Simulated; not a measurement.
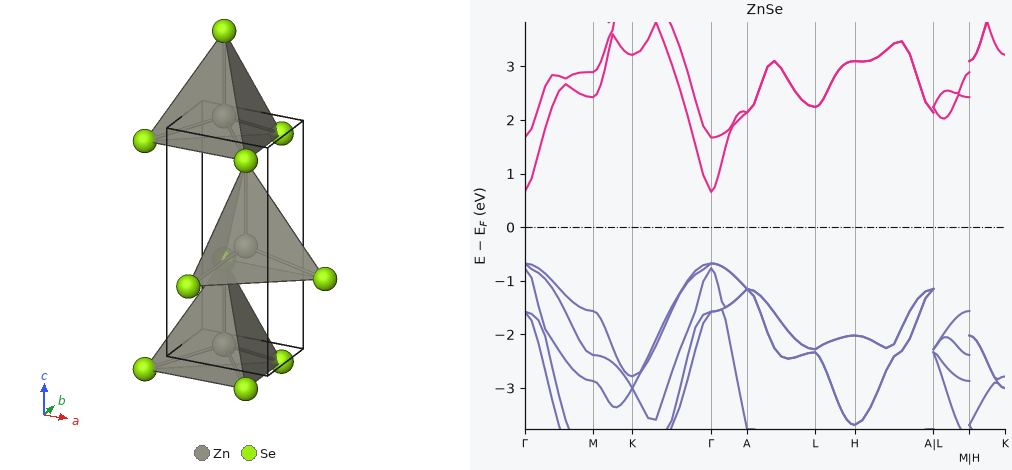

What does this figure show?

Band structure of wurtzite ZnSe, space group P6_3mc, 4 atoms in the cell, relaxed with r2SCAN (a = 4.000 Å, c = 6.569 Å (hexagonal axes)), beside the structure. Computed with an electronic-structure code: PBE, built-in PAW set, no spin polarisation, no spin-orbit coupling, 12×12×4 k mesh, 420 eV cutoff, Fermi-Dirac smearing of 0.02 eV. Energies are counted from the Fermi level.

A semiconductor. The gap along this path is 1.33 eV and direct: both edges lie at Γ. Two bands meet at the valence-band top at Γ: it is doubly degenerate (spin aside). The next level lies only 0.09 eV lower. The direct gaps are 1.33 eV at Γ, 3.99 eV at M and 4.52 eV at L.

Spin-orbit coupling is left out, which matters for Se. LDA, GGA and most meta-GGA functionals understate gaps. The usual form of ZnSe is zincblende.

Time and hardware: the PBE band structure behind this (4 atoms in its input) needed 27 s of wall time on 2 threads (processor not recorded). The program was a development build.
